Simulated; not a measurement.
Wannier-function calculation of PtSe$_{2}$

System: PtSe$_{2}$ (3 atoms in the cell).
Method: maximally localised Wannier functions of PBE bands, plane waves, PAW, no spin polarisation.

The structure was built on a prototype by a generator. The geometry comes from this level: r2scan-rvv10. It belongs to a series of runs on one base structure; here: anion s p. Figures and captions count atoms from 1; the log counts them from 0 in places.

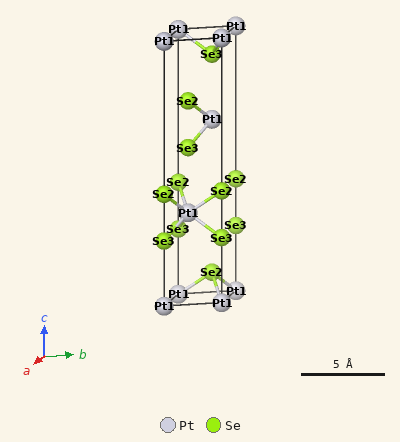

Figure 1. The input geometry (ball-and-stick view of the cell 3 times as large as that of the calculation, set on its symmetry axes, seen slightly off an axis; atoms are numbered from 1 in the order of the input). An atom can appear more than once, as a periodic image. Near neighbours in the periodic cell (some may lie outside the picture): Pt has 6 Se at 2.54 to 2.57 Å; Se has 3 Pt at 2.54 to 2.57 Å.

Input file
```yaml
crystal:
  lattice:
    - [1.8204971913, 1.0510645434, 5.4845021447]
    - [-1.8204971913, 1.0510645434, 5.4845021447]
    - [0.0, -2.1021290869, 5.4845021447]
  atoms:
    - { symbol: Pt, position: [-0.0007636735, -0.0007636735, -0.0007636735] }
    - { symbol: Se, position: [0.4219829424, 0.4219829424, 0.4219829424] }
    - { symbol: Se, position: [0.2454473977, 0.2454473977, 0.2454473977] }
kpoints:
  mp_grid: { grid: [6, 6, 6] }
  band_path:
    path:
      - [[0.0, 0.0, 0.0], [-0.5, -0.5, -0.5], [-0.5, -0.1911512710608, -0.8088487289392]]
      - [[-0.1911512710608, 0.1911512710608, -0.5], [-3.129231022721e-17, -3.129231022721e-17, -0.5], [0.0, 0.0, 0.0], [-5.322901893292e-17, 0.3455756355304, -0.3455756355304]]
      - [[-0.3455756355304, -6.258462045442e-17, -0.6544243644696], [-0.5, -6.258462045442e-17, -0.5], [0.0, 0.0, 0.0]]
    npoints: 10
hamiltonian:
  xc: pbe
scf:
  occupations: { method: fermi_dirac, width: 0.02 }
  n_extra_bands: 6
output:
  forces: false
  stress: false
  eigenvalues: true
  wannier:
    kmesh: [8, 8, 8]
    projections: [{ species: Se, l: s, shell: 4 }, { species: Se, l: p, shell: 4 }]
    minimise: true
    write_hr: true
    conv_tol: 1.0e-08
    max_iter: 3000
  write_density: true
  write_potential: true
  elf: true
  volumetric_format: npy
```

File wannier.win
```
! dft wannier90 interface
! projections by site (counted from 0) and shell: 1 4S, 2 4S, 1 4P, 2 4P
! states of the run's bands (counted from 1): 15-16, combinations of 17-27
! their least projectability: 0.7407
num_bands = 8
num_wann  = 8
num_iter  = 2000
conv_tol = 1e-8
conv_window = 5
guiding_centres = true
write_hr = true

begin unit_cell_cart
Ang
       1.8204971912803596       1.0510645434280061        5.484502144703194
      -1.8204971912803596       1.0510645434280061        5.484502144703194
                      0.0      -2.1021290869060127        5.484502144693613
end unit_cell_cart

begin atoms_frac
Pt             -0.0007636735            -0.0007636735            -0.0007636735
Se              0.4219829424             0.4219829424             0.4219829424
Se              0.2454473977             0.2454473977             0.2454473977
end atoms_frac

mp_grid = 8 8 8
```

Launch command:
```bash
dft run input.yaml --threads 4 --pin off --max-ram 3686MiB --backend cpu --events-out ev --progress --plain --runs-dir out
```

The program's output
```
basis.fft_grid_basis auto: the FFT boxes are laid along the combinations [[1, -1, 0], [0, 1, 0], [0, -1, 1]] of the cell's own vectors, 3.641, 5.874 and 3.641 Å long. The dense box has 25×40×25 points. Along the cell's own vectors, as sized, it would have 40×40×40, 2.56 times as many. Of the 6 symmetry operations that the crystal satisfies within crystal.symmetry.tolerance (time reversal apart; of a slab, those that keep its plane) the dense box along the cell's own vectors carries 6, and the one as laid loses 4 of those. basis.fft_grid_basis: typed keeps the cell's own vectors: state it where this run's energies or levels are differenced outside the engine with another run's, or held beside a run that keeps those vectors. Those combinations have planes normal to reciprocal vector 3, as the cell's own vectors have. Each planar average written beside output.write_density, output.write_potential has a row for each plane of the box: 25. The volumetric files lie along those combinations, not along the cell's own vectors: a cube or XSF file states them, and fields.json those of NumPy files.
scf.n_extra_bands = 6 over 25 filled bands (N_el = 50.0): the run solves 31 bands
Engine: dft, aarch64-unknown-linux-gnu
Pseudopotentials: kind: paw
Pseudopotential: Pt, paw, valence charge 18, recommended cutoff 420 eV (normal), Pt.paw
Pseudopotential: Se, paw, valence charge 16, recommended cutoff 420 eV (normal), Se.paw
Functional definition: PBE
  parameter kappa = 0.804
  parameter beta = 0.06672455060314922
  exchange = pbe_x(kappa = kappa, mu = beta*pi^2/3)
  correlation = pbe_c(beta = beta)
Crystal: 3 atoms, lattice volume = 62.966 Å³
Basis set: ecut = 420 eV, 1213 PW (Γ), FFT grids on a1−a2, a2, −a2+a3
Bands: 31, of which v1, the nominal top of the filled ones, is band 25 counted from 1 (24 counted from 0)
Symmetry: 6 space group operations
Space group: R3m (ITA 160), of the structure as read, at distance tolerance 4.0e-5 Å
k-points: 32 of 216 (time reversal used)
Non-local potential: Pt, projectors of the file, l = 0: 3, l = 1: 2, l = 2: 2, l = 3: 1
Non-local potential: Se, projectors of the file, l = 0: 2, l = 1: 2, l = 2: 3, l = 3: 1
PAW form: soft (Blöchl's): semilocal exchange-correlation on the pseudo side does not see the compensation charge
PAW one-centre angular grid: Pt, 590 points (default); XC on 64 Gauss nodes
PAW one-centre angular grid: Se, 590 points (default); XC on 64 Gauss nodes
Initial density: superposition of atomic densities (neutral atoms: chi_scale 0, normalization atom), corrected by the library's trained network
Initial wavefunctions: pseudopotential atomic-orbital guess
Functional: x = pbe(κ = 0.804, μ = 0.2195149727645171), c = pbe(β = 0.06672455060314922)
SCF iter   1: F=—  HF=-23461.132000 eV  |F-HF|=—  |Δ(HF+E_count)|=         —  Δρ=5.27e-3  dr2=1.16e-2  ethr=1.77e-3  ⟨swp⟩=6.1  Hψ=4006  notcnv=0
preconditioner: auto → LDOS  [insulator: Δε(μ)=0.086 eV  Ē_g=10.285 eV  σ=0.020 eV  W_gap=0.58  n_scr=22 (ndim 8)  ℏωp=21.9 eV  f_vac=0.030  D(μ)=1.92/eV (n_scr^D=16)  ε∞_Penn≈5.6  β→1.0]
SCF iter   2: F=—  HF=-23461.132991 eV  |F-HF|=—  |Δ(HF+E_count)|=   9.91e-4  Δρ=1.88e-3  dr2=1.36e-3  ethr=2.32e-5  ⟨swp⟩=2.6  Hψ=2160  notcnv=0  defer=37
SCF iter   3: F=—  HF=-23461.132664 eV  |F-HF|=—  |Δ(HF+E_count)|=   3.27e-4  Δρ=4.08e-4  dr2=9.84e-5  ethr=2.72e-6  ⟨swp⟩=2.0  Hψ=1874  notcnv=0  defer=37
SCF iter   4: F=—  HF=-23461.132660 eV  |F-HF|=—  |Δ(HF+E_count)|=   3.33e-6  Δρ=8.74e-5  dr2=5.06e-6  ethr=1.97e-7  ⟨swp⟩=2.0  Hψ=1696  notcnv=0  defer=37
SCF iter   5: F=—  HF=-23461.132662 eV  |F-HF|=—  |Δ(HF+E_count)|=   1.26e-6  Δρ=2.48e-5  dr2=7.79e-7  ethr=1.01e-8  ⟨swp⟩=2.0  Hψ=1460  notcnv=0  defer=37
SCF iter   6: F=-23461.132662 eV  HF=-23461.132662 eV  |F-HF|=1.05e-8  |Δ(HF+E_count)|=   1.31e-7  Δρ=9.22e-6  dr2=5.30e-8  ethr=2.00e-10  ⟨swp⟩=5.1  Hψ=3385  notcnv=0
SCF 1 converged in 6 iterations: F = -23461.132662 eV  dr2 = 5.30e-8
  greatest PAW one-centre occupation: 1.000 electrons in one spin orbital (limit 2), on the Pt atom at site 0 (counted from 0), in its partial waves of l = 0
```

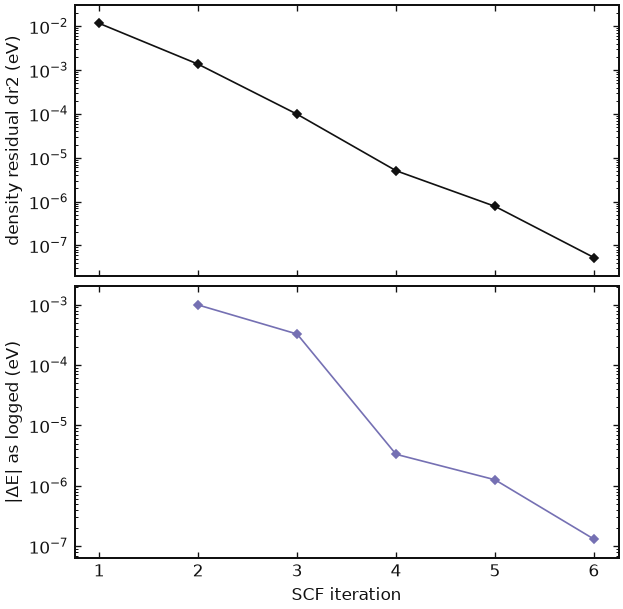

Figure 2. Convergence of the self-consistent field: density residual dr2 and size of the energy change against the SCF iteration. The residual falls at every step.

```
NSCF: frozen V_eff on 73 k-points
NSCF: frozen V_eff on 67 k-points
the Wannier pass solved 67 of the 512 points of its mesh, and has the states at the others by symmetry: states obtained by the crystal's operations at points that were solved too leave a residual of 6.64e-13 eV (read by the count's bands and the next), within 5.56e-6 eV
NSCF: frozen V_eff on 67 k-points
the Wannier pass solved 67 of the 512 points of its mesh, and has the states at the others by symmetry: states obtained by the crystal's operations at points that were solved too leave a residual of 2.96e-13 eV (read by the count's bands and the next), within 5.56e-6 eV
SCF converged after 6 iterations
Free energy (F): -23461.132662 eV
Harris-Foulkes:  -23461.132662 eV  (|F-HF|=1.05e-8)
Internal energy: -23461.130163 eV  (E = F + TS)
E sigma→0 (E₀):  -23461.131412 eV
Entropy (-TS):   -0.002499 eV (-0.833 meV/atom)
Fermi energy:    12.673850 eV
--- Per-component energies (eV) ---
  E_band       = -984.115816
  E_kinetic    = 873.263438
  E_local      = -6880.772295  (includes V_loc(G=0)·N_el)
  E_nonlocal   = -987.890252
  E_hartree    = 3182.324247
  E_xc         = -469.356362
  E_vxc        = -498.129341  (∫ρ·V_xc dr)
  E_paw        = -13279.072283  (= ΣΔE_a)
  E_vpaw       = 144.762271  (= ΣTr[D̂ρ^β])
  E_aug_tail   = -0.000997  (compensation charges beyond the density's cutoff)
  E_ewald      = -5899.625657
  E_smearing   = -0.002499  (= −TS)
  E_closure    = 0.000000  (closes the sum)
  Σ components = -23461.132662   (vs F -23461.132662, Δ=0.00e0)
--- Band table (eV; the first three rows and the last of 32) ---
  k-point 0: bands = ["-86.2779", "-40.7245", "-40.4219", "-40.4219", "-36.1464", "-36.1418", "-36.1418", "-36.1263", "-36.1263", "-36.0588", "-36.0529", "-36.0529", "-36.0317", "-36.0317", "-2.9486", "-0.4436", "5.2124", "7.5754", "7.5754", "8.2351", "8.2351", "9.8596", "12.7600", "12.7600", "13.2854", "13.5341", "13.5341", "15.0762", "18.5101", "20.5881", "20.5881"]
  k-point 1: bands = ["-86.2779", "-40.7242", "-40.4253", "-40.4229", "-36.1463", "-36.1419", "-36.1418", "-36.1263", "-36.1261", "-36.0587", "-36.0529", "-36.0529", "-36.0317", "-36.0315", "-2.6838", "-0.4177", "5.5475", "7.1882", "7.8229", "8.0013", "8.1501", "9.6613", "11.3031", "12.2868", "12.8253", "13.1266", "14.0374", "16.5083", "19.0671", "19.9113", "21.2300"]
  k-point 2: bands = ["-86.2777", "-40.7237", "-40.4322", "-40.4248", "-36.1460", "-36.1421", "-36.1417", "-36.1263", "-36.1257", "-36.0585", "-36.0530", "-36.0528", "-36.0317", "-36.0310", "-2.0623", "-0.3665", "5.8655", "6.6846", "7.5348", "7.9008", "8.5548", "9.2106", "10.3812", "11.1516", "11.8901", "13.2184", "14.1570", "16.4711", "18.1707", "19.1837", "22.4004"]
  k-point 31: bands = ["-86.2779", "-40.7245", "-40.4219", "-40.4219", "-36.1464", "-36.1419", "-36.1419", "-36.1263", "-36.1263", "-36.0588", "-36.0529", "-36.0529", "-36.0317", "-36.0317", "-2.3724", "-1.5137", "7.0521", "7.5214", "7.5214", "8.2919", "8.2919", "9.8355", "10.5252", "13.0176", "13.0176", "13.3034", "13.3034", "15.9164", "18.7800", "20.1000", "20.1000"]
Wannier search: line search 1 of at most 3000: gauge-dependent spread (as the search counts it) 4.5058387 Å², largest recent change 5.2e-1 Å² and fall left 1.3e-3 Å² against conv_tol 1.0e-8 Å², 0 stops escaped
```

File rho_z.tsv
```
# z_ang	rho[e/angstrom^3]
# format = dft-planar-average/11
# lattice	1.820497191	1.051064543	5.484502145
# lattice	-1.820497191	1.051064543	5.484502145
# lattice	0.000000000	-2.102129087	5.484502145
# sites	3
# site	78	0.000000000	0.000000000	-0.012565107
# site	34	0.000000000	-0.000000000	6.943099058
# site	34	0.000000000	-0.000000000	4.038470337
0.000000	9.094675e-1
0.234942	9.362678e-1
0.469885	9.501351e-1
0.704827	9.935392e-1
0.939770	1.101031e0
1.174712	1.247048e0
1.409654	1.335941e0
1.644597	1.308876e0
1.879539	1.236868e0
2.114482	1.220049e0
2.349424	1.227368e0
2.584367	1.134699e0
2.819309	9.061037e-1
3.054251	6.366867e-1
3.289194	4.258746e-1
3.524136	2.991963e-1
3.759079	2.367424e-1
3.994021	2.151205e-1
4.228963	2.247804e-1
4.463906	2.697512e-1
4.698848	3.559928e-1
4.933791	4.769668e-1
5.168733	6.136308e-1
5.403675	7.435686e-1
5.638618	8.461996e-1
```

File v_z.tsv
```
# z_ang	v_es[eV]	v_tot[eV]
# format = dft-planar-average/11
# xc	pbe
# density_cutoff_ev	1680
# datasets	Pt=:simpson_from_first_knot:soft	Se=:simpson_from_first_knot:soft
# lattice	1.820497191	1.051064543	5.484502145
# lattice	-1.820497191	1.051064543	5.484502145
# lattice	0.000000000	-2.102129087	5.484502145
# sites	3
# site	78	0.000000000	0.000000000	-0.012565107
# site	34	0.000000000	-0.000000000	6.943099058
# site	34	0.000000000	-0.000000000	4.038470337
0.000000	4.215647e0	-7.252167e0
0.234942	3.588957e0	-8.258898e0
0.469885	3.479185e0	-8.671013e0
0.704827	3.706158e0	-8.668613e0
0.939770	4.105641e0	-8.396282e0
1.174712	4.708168e0	-7.810177e0
1.409654	5.500998e0	-6.943088e0
1.644597	6.299918e0	-6.005000e0
1.879539	6.923502e0	-5.176544e0
2.114482	7.398487e0	-4.421200e0
2.349424	7.872982e0	-3.590775e0
2.584367	8.462638e0	-2.582148e0
2.819309	9.241291e0	-1.331568e0
3.054251	1.014810e1	8.500845e-2
3.289194	1.097642e1	1.407879e0
3.524136	1.160612e1	2.459646e0
3.759079	1.213286e1	3.306819e0
3.994021	1.255681e1	3.920362e0
4.228963	1.258734e1	3.978037e0
4.463906	1.196608e1	3.210407e0
4.698848	1.080566e1	1.747739e0
4.933791	9.403342e0	-7.475995e-2
5.168733	7.967028e0	-2.003930e0
5.403675	6.592733e0	-3.901269e0
5.638618	5.293865e0	-5.713731e0
```

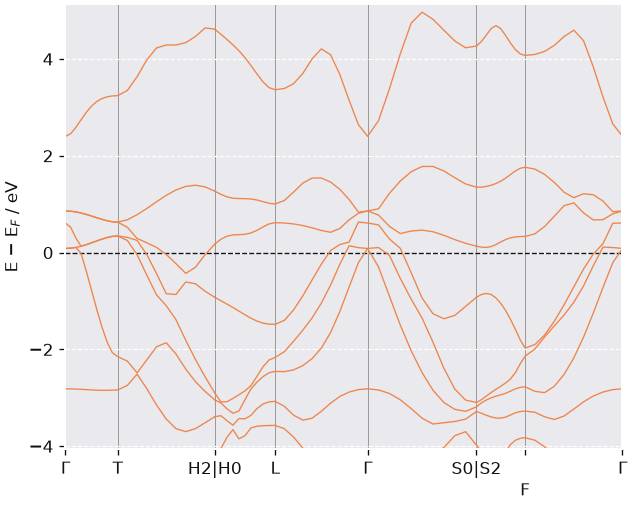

Figure 3. Band structure along Γ–T–H2|H0–L–Γ–S0|S2–F–Γ, with energies from the Fermi level. Bands cross the Fermi level: a metal at this level of theory.

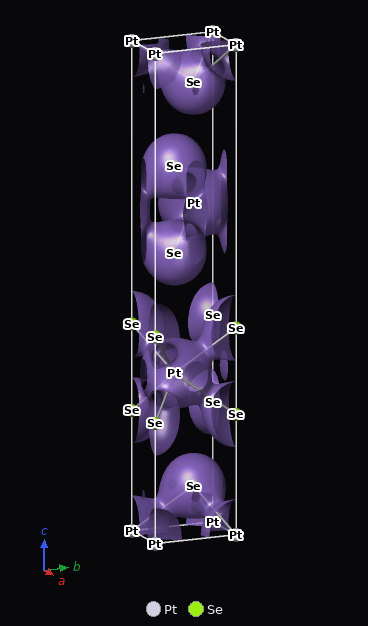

Figure 4. Isosurface of the valence electron density at 0.4 e/Å³ (purple), seen slightly off an axis. Sticks mark near contacts. The outline is the cell set on symmetry axes. At this value the density is joined into sheets; it holds about 85 % of the electrons treated as valence (semicore included). On the grid the lowest density along these lines, outside the cores, is 0.53 e/Å³ (Pt–Se, 2.54 Å). The plotted fields are those of the smooth pseudo-waves, so they aren't physical inside the PAW spheres.

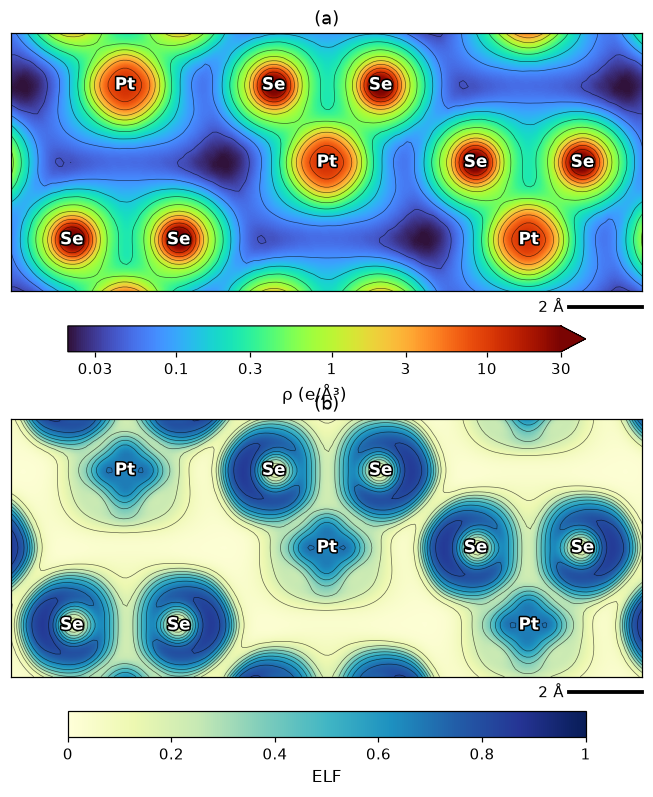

Figure 5. (a) valence electron density; (b) electron localisation function on the (110) plane of the conventional cell. The section cuts through Pt and Se sites. Pt–Se (2.54 Å): the density is about 0.53 e/Å³ at the midpoint; the ELF is about 0.40 at the midpoint. Away from the nuclei the density in this plane falls to 0.02 e/Å³ at its lowest. The strong features right at Pt lie inside the PAW spheres (semicore, d or f shells) and say nothing about bonding.

Key numbers

```tsv
quantity	value
outcome	converged
space group (tolerance 0.01 Å)	R3m (160)
electrons treated	50
free energy	−23461.1327 eV
total spread of the Wannier functions	22.163 Å²
Fermi energy	12.674 eV
band gap	none (metallic)
hardware	4 threads of Arm Neoverse V2, 24 GiB of memory available, shared host
wall time	10 s (CPU time 38 s)
peak memory	0.74 GiB
```

Spin–orbit coupling is left out, which matters for Pt.
